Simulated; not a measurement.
Nb₅Te₄ (I4/m, No. 87): the end point of a relaxation with DFT, PAW plane waves, r2scan; the starting structure was generated, so it need not be a known form of this composition.

```
CELL_PARAMETERS angstrom
10.37081 0.00000 0.00000
0.00000 10.37081 0.00000
0.00000 0.00000 3.73026
ATOMIC_POSITIONS crystal
Te 0.56369 0.78417 0.50000
Te 0.71583 0.06369 0.00000
Te 0.43631 0.21583 0.50000
Te 0.28417 0.93631 0.00000
Nb 0.00000 0.00000 0.00000
Nb 0.81501 0.88373 0.50000
Nb 0.61627 0.31501 0.00000
Nb 0.18499 0.11627 0.50000
Nb 0.38373 0.68499 0.00000
Te 0.06369 0.28417 0.00000
Te 0.21583 0.56369 0.50000
Te 0.93631 0.71583 0.00000
Te 0.78417 0.43631 0.50000
Nb 0.50000 0.50000 0.50000
Nb 0.31501 0.38373 0.00000
Nb 0.11627 0.81501 0.50000
Nb 0.68499 0.61627 0.00000
Nb 0.88373 0.18499 0.50000
```

What will an iDPC-like image along [001] show? Simulated as the projected potential of neutral atoms (B = 0.5 Å²) blurred by a 0.81 Å probe, the thin-sample limit of integrated differential phase contrast. Shot noise and a slight drift were added.

The columns repeat on a square net with a repeat of 7.33 Å (plane group p4). The brightest columns hold 1 Te per repeat; in falling brightness follow 1 Nb (about 85 %). Brightness is counted from the darkest point of the image. The closest visible columns (Te and Nb) are 2.13 Å apart in projection. Along the beam the structure repeats every 3.73 Å (by the cell; the image doesn't show it).

```json
{"column": "Te", "atoms along the beam per repeat": "1 Te", "peak brightness": "100 %"}
{"column": "Nb", "atoms along the beam per repeat": "1 Nb", "peak brightness": "85 %"}
```

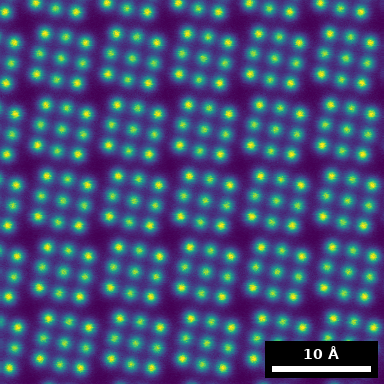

The simulated image.

Run time: the run behind this (9 atoms in its input) needed 1.9 min of wall time on 2 threads of Intel Xeon 6975P-C (Granite Rapids). Command: `dft run input.yaml --threads 2 --pin off --max-ram 3584MiB --backend cpu --events-out ev --progress --plain --runs-dir out`. The host was shared, so the time is rough. The program was a development build.
